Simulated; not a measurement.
System: MgI2, space group R-3m, 3 atoms in the primitive cell, relaxed with r2SCAN+rVV10; a = 4.157 Å, c = 20.677 Å (hexagonal axes). Starting point: PBE, built-in PAW set, no spin polarisation, no spin-orbit coupling, 4×4×4 k mesh, 420 eV cutoff, fixed occupations. Many-body step: G0W0 with empty bands 307, screening cutoff 120 eV and frequency treatment contour deformation.

In PBE the smallest gap over these k points is 3.26 eV, with direct gaps of 3.67 eV at F, 3.71 eV at Γ and 4.82 eV at Z.

### What does G0W0 give?

Over the k points that were corrected, the smallest gap goes from 3.26 eV in PBE (Γ to F) to 4.85 eV in G0W0 (Γ to F), a change of +1.59 eV (+49 %). Counted from the valence top, the lowest empty level moves by +1.59 eV at F, +1.63 eV at Γ and +1.71 eV at Z; over the 11 points that were corrected the shifts run from +1.59 to +1.75 eV: a spread of 0.16 eV on a mean of 1.68 eV, so one scissor shift describes this level well. The top filled level also moves against the valence top, by −0.08 eV at (0.25, −0.50, −0.25). The quasiparticle weight (renormalisation factor) lies between 0.78 and 0.82 for the top filled and first empty levels.

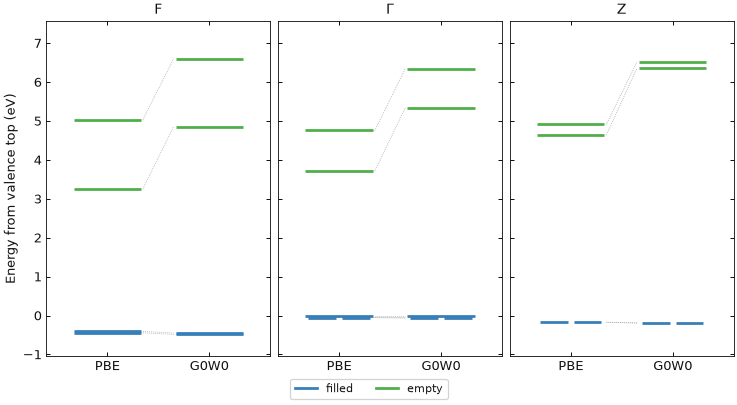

Levels at F, Γ and Z in PBE and in G0W0, each set counted from its own valence top. Degenerate partners of corrected states are drawn at the same energy. In reduced coordinates of the cell that was run, F is (0.5, 0.5, 0) and Z is (0.5, 0.5, 0.5).

| k point | PBE direct gap (eV) | G0W0 direct gap (eV) |
| --- | --- | --- |
| F | 3.67 | 5.30 |
| Γ | 3.71 | 5.34 |
| Z | 4.82 | 6.55 |

The k mesh is coarse (spacing up to 0.44 Å⁻¹), so the values aren't converged. Spin-orbit coupling is left out, which matters for I. The usual form of MgI2 is the layered CdI2 type. Bands, cutoffs and mesh are finite, so these values aren't at the basis limit.

Cost: the run behind this (3 atoms in its input) took 3.9 min of wall time on 2 threads of Arm Neoverse V2, with a peak memory of 0.78 GiB. Command: `dft run input.yaml --threads 2 --pin off --max-ram 2211MiB --backend cpu --events-out ev --progress --plain --runs-dir out`. The host was shared, so the time is rough. The program was a development build.
